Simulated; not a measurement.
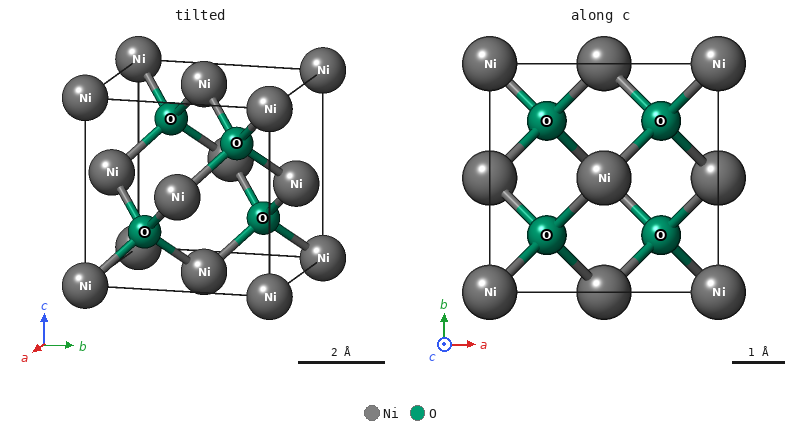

Ball-and-stick drawing of the structure, looking slightly off an axis and along the c axis. The lines enclose the conventional unit cell; boundary atoms appear with their images.

NiO, zinc blende (sphalerite type), space group F-43m (No. 216), a = 4.482 Å, b = 4.482 Å, c = 4.482 Å, α = 90.00°, β = 90.00°, γ = 90.00°. Its origin is a structure type filled with these elements by a generator (whether the compound takes this form wasn't checked). The cell was then set to another volume. It was the input of a calculation with the program.

This one geometry was computed with an electronic-structure code (DFT, plane waves, PAW) at five levels of theory: PBE, PBE with spin-orbit coupling, r2SCAN, LDA and PBEsol.

> Which level gives the highest pressure at this volume, and what does that say about its equilibrium volume?

Highest: PBE (0.0 GPa) and PBE with spin-orbit coupling (0.0 GPa), which points to the largest equilibrium volume. Lowest, with the smallest volume: LDA (-15.4 GPa). Levels within 0.5 GPa of each other can't be told apart.

> How does the band gap change with the level of theory?

All levels give a metal.

> Collect the results in a table.

| level | cutoff (eV) | k-mesh of the run's cell | gap (eV) | pressure (GPa) | absolute moment (μB/atom) |
| --- | --- | --- | --- | --- | --- |
| PBE | 420 | 12×12×12 | metal | 0.0 | 0.98 |
| PBE with spin-orbit coupling | 420 | 12×12×12 | metal | 0.0 | 0.97 |
| r2SCAN | 500 | 12×12×12 | metal | -4.6 | 1.03 |
| LDA | 420 | 12×12×12 | metal | -15.4 | 0.85 |
| PBEsol | 420 | 12×12×12 | metal | -8.1 | 0.94 |

Gaps are taken on the k-mesh, the band path or extra points of each run.

Wall time of the runs with 2 atoms in the input: PBEsol single point, 4.8 s; LDA single point, 5.4 s; PBE single point, 7.7 s; r2SCAN single point, 60 s; PBE single point with spin-orbit coupling, 64 s. They ran on 2 threads of Arm Neoverse V1. Launch command: `dft run input.yaml --threads 2 --pin off --max-ram 2662MiB --backend cpu --events-out ev --progress --plain --runs-dir out`. Each time covers all that its run computed. The hosts were shared, and the program was a development build.
